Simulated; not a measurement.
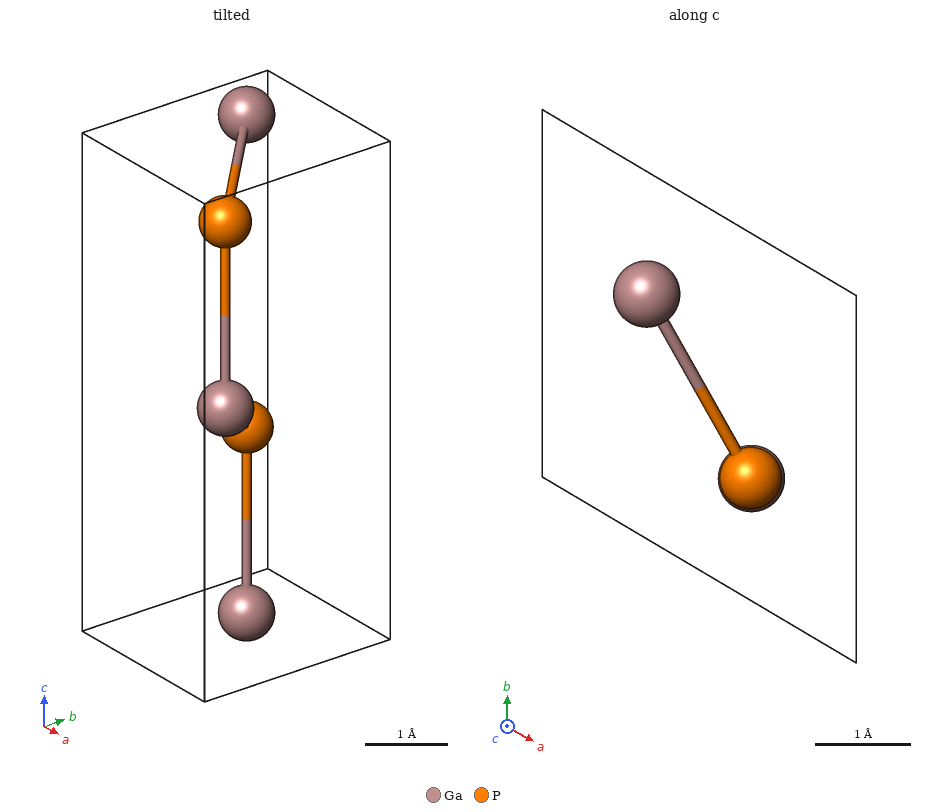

Shown here is a ball-and-stick view of the crystal, taken slightly off an axis and along the c axis. Atoms at the boundary of the unit cell (the box) are drawn once for each face, edge or corner they touch.

GaP, a = 3.842 Å, b = 3.867 Å, c = 6.337 Å, α = 90.00°, β = 90.00°, γ = 120.64°. Strictly the space group is P2_1 (No. 4, within 0.01 Å). It is a distorted form of a primitive hexagonal structure, space group P6_3mc (No. 186) within 0.25 Å: wurtzite. It derives from a structure type filled with these elements by a generator (whether the compound takes this form wasn't checked). The cell was then strained or its atoms displaced on purpose. It went into a calculation with the program.

This one geometry was computed with an electronic-structure code (DFT, plane waves, PAW) at three levels of theory: PBE, r2SCAN and HSE06. It was relaxed with r2SCAN and then strained.

### Which level gives the highest pressure at this volume, and what does that say about its equilibrium volume?

Highest: PBE (2.4 GPa), which points to the largest equilibrium volume. Lowest, with the smallest volume: r2SCAN (0.0 GPa). Levels within 0.5 GPa of each other can't be told apart.

### How does the band gap change with the level of theory?

PBE: a gap of 1.32 eV, direct; r2SCAN: a gap of 1.62 eV, indirect; HSE06: a gap of 2.06 eV, indirect.

### Collect the results in a table.

| level | cutoff (eV) | k-mesh of the run's cell | gap (eV) | pressure (GPa) |
| --- | --- | --- | --- | --- |
| PBE | 420 | 12×12×4 | 1.32 | 2.4 |
| r2SCAN | 500 | 12×12×4 | 1.62 | 0.0 |
| HSE06 | 420 | 6×6×4 | 2.06 | 0.7 |

Gaps are taken on the k-mesh, the band path or extra points of each run.

Wall times with 4 atoms in the input: PBE single point, 25 s; r2SCAN single point, 46 s; HSE06 single point, 4.7 min. They ran on 2 threads of Intel Xeon Platinum 8375C (Ice Lake). Launch command: `dft run input.yaml --threads 2 --pin off --max-ram 2211MiB --backend cpu --events-out ev --progress --plain --runs-dir out`. This isn't a like-for-like benchmark. The hosts were shared with other jobs. The program was a development build.
